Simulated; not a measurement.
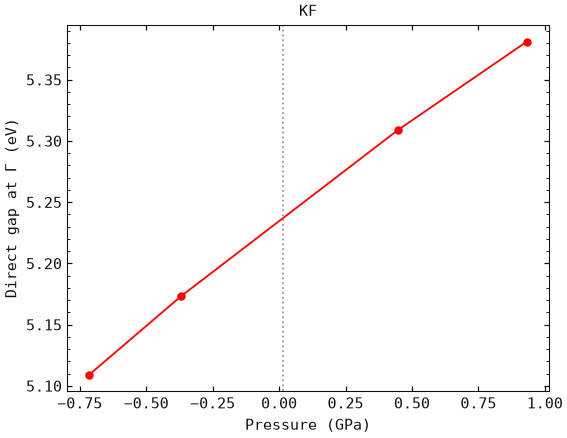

Direct gap at Γ. One run is left out (dotted line).

System: zincblende KF, space group F-43m, 2 atoms in the primitive cell. The cell is scaled uniformly. Level of theory: PBE, all-electron LAPW, no spin polarisation, no spin-orbit coupling, 11×11×11 k mesh, Fermi-Dirac smearing of 0.05 eV.

| pressure | Γ (eV) | volume (Å³/atom) |
| --- | --- | --- |
| −0.7 GPa | 5.11 | 27.38 |
| −0.4 GPa | 5.17 | 26.85 |
| 0.4 GPa | 5.31 | 25.80 |
| 0.9 GPa | 5.38 | 25.27 |

What does the missing run, at 0.0 GPa, give?

Answer. A fit through the other points gives 5.23 eV at Γ (a straight line). The run itself gives 5.24 eV, within 0.01 eV of the estimate.

What is the pressure coefficient?

Answer. A straight line through the points has a slope of +165 at Γ (meV per GPa).

The smallest gap over all k points computed is 4.96, 5.01, 5.06, 5.12 and 5.17 eV in turn; it lies up to 0.21 eV under the lowest value plotted. LDA, GGA and most meta-GGA functionals understate gaps. The usual form of KF is rocksalt. A mesh with an odd division misses points of the zone boundary, where a smaller gap can lie.

Timing: 5 timed runs behind this (inputs of 2 atoms) took 15 to 19 s of wall time each (median 16 s), on one thread (processor not recorded). The program was a development build.
